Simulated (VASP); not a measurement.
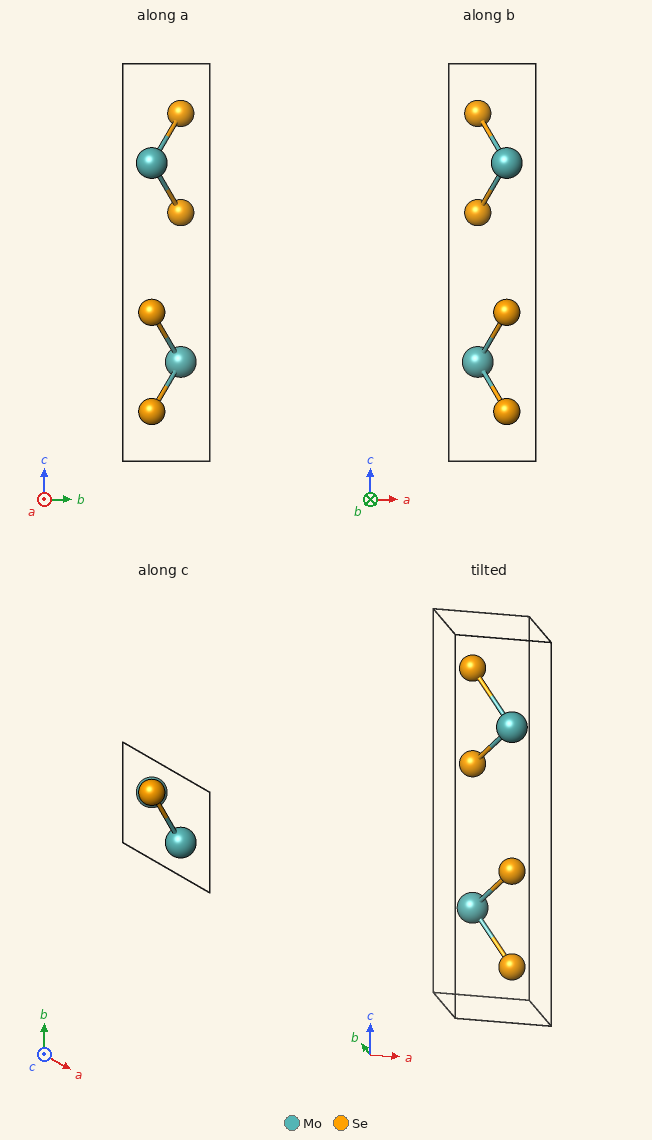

Ball-and-stick drawing of the structure, looking along the a axis, along the b axis, along the c axis and slightly off an axis. Lines trace the edges of the conventional unit cell.

Lattice parameters: a = 3.3385 Å, b = 3.3385 Å, c = 13.2187 Å, α = 90.000°, β = 90.000°, γ = 120.000°.

Question: Put the structure into a CIF in P1 with every atom of the cell.

Answer:
```cif
data_structure
_symmetry_space_group_name_H-M 'P 1'
_symmetry_Int_Tables_number 1
_cell_length_a 3.3385
_cell_length_b 3.3385
_cell_length_c 13.2187
_cell_angle_alpha 90.000
_cell_angle_beta 90.000
_cell_angle_gamma 120.000
_cell_volume 127.59
loop_
_atom_site_label
_atom_site_type_symbol
_atom_site_fract_x
_atom_site_fract_y
_atom_site_fract_z
_atom_site_occupancy
Mo1 Mo 0.3333 0.6667 0.2500 1
Mo2 Mo 0.6667 0.3333 0.7500 1
Se1 Se 0.6667 0.3333 0.3747 1
Se2 Se 0.6667 0.3333 0.1253 1
Se3 Se 0.3333 0.6667 0.8747 1
Se4 Se 0.3333 0.6667 0.6253 1
```

Origin of the cell: a structure type filled with these elements by a generator (whether the compound takes this form wasn't checked). The cell was then strained or its atoms displaced on purpose. It was run through VASP as a DFT input.

Run time: the PBE single point behind this (6 atoms in its input) took 3.1 min (wall time) on one MPI rank of Intel Xeon Platinum 8488C. Command: `mpirun -np 1 vasp_std`. The host was shared with other jobs, which can slow a run.
